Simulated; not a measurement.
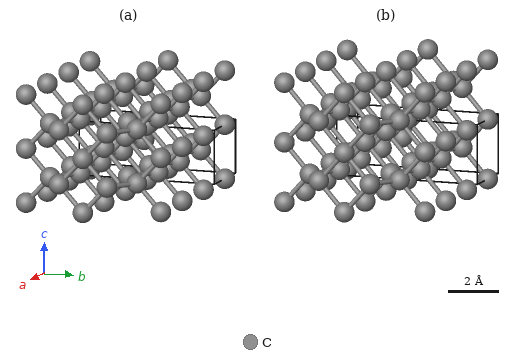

The structure of crystalline C (a generated structure, set up in Cmmm) (coarse preliminary run) before (left) and after (right) a relaxation, at one scale.

The picture is a ball-and-stick view of the conventional cell (2 times the calculation's cell), repeated 4 × 1 × 2 with one cell outlined, seen slightly off an axis. Lengths and directions refer to the drawn axes.

Method: DFT PBE, scalar-relativistic, plane waves, PAW.

Input file:
```yaml
crystal:
  lattice:
    - [1.26001098, -2.91127412, 0.0]
    - [1.26001098, 2.91127412, 0.0]
    - [0.0, 0.0, 2.23254067]
  atoms:
    - { symbol: C, position: [0.67804846, 0.32195154, 0.5] }
    - { symbol: C, position: [0.32195154, 0.67804846, 0.5] }
    - { symbol: C, position: [0.5, 0.5, 0.0] }
basis:
  ecutwfc: 420
kpoints:
  mp_grid: { grid: [8, 8, 8] }
hamiltonian:
  xc: pbe
scf:
  occupations: { method: gaussian, width: 0.1 }
  lower_state_search: "off"
output:
  forces: true
  stress: true
  eigenvalues: true
relax:
  adjacent_minimum: "off"
  f_tol: 0.04
  max_steps: 70
  cell: { stress_tol: 0.4 }
```

Command:
```bash
dft run input.yaml --threads 1 --pin off --max-ram 2560MiB --backend cpu --events-out ev --progress --plain --runs-dir out
```

What changed between the two?

Answer. The largest moves relative to the cell, 0.020 Å, are those of C1 and C2. C1 goes along −b. The drawn cell changes as follows: a 2.520 → 2.474 Å (−1.8 %), b 5.823 → 6.070 Å (+4.3 %), c 2.233 → 2.464 Å (+10.3 %); the volume changes by +13.0 %. Among the contacts that change: C1–C3 1.523 → 1.652 Å, C1–C2 1.513 → 1.492 Å. Bond angles that change, for instance: C3–C1–C3 94.2° → 96.4°, C1–C3–C2 85.8° → 83.6°. The space group stays Cmmm (No. 65). Over 7 accepted moves (10 points after the start) the energy falls by 0.695 eV per cell of the calculation. Largest force component: 0.76 eV/Å at the start, 0.0059 eV/Å at the end. Pressure: 59.93 GPa at the start and 0.00 GPa at the end. The line search rejected the trial step at point 4 of the run, counted from 0. The SCF was repeated twice at an unchanged geometry on a basis and grid sized afresh for the cell, which shifted the energy by 30.1 meV per cell of the calculation at most. Cost: 8.6 s on 1 thread of Intel(R) Xeon(R) 6975P-C (Granite Rapids) (shared host), peak memory 0.35 GiB.
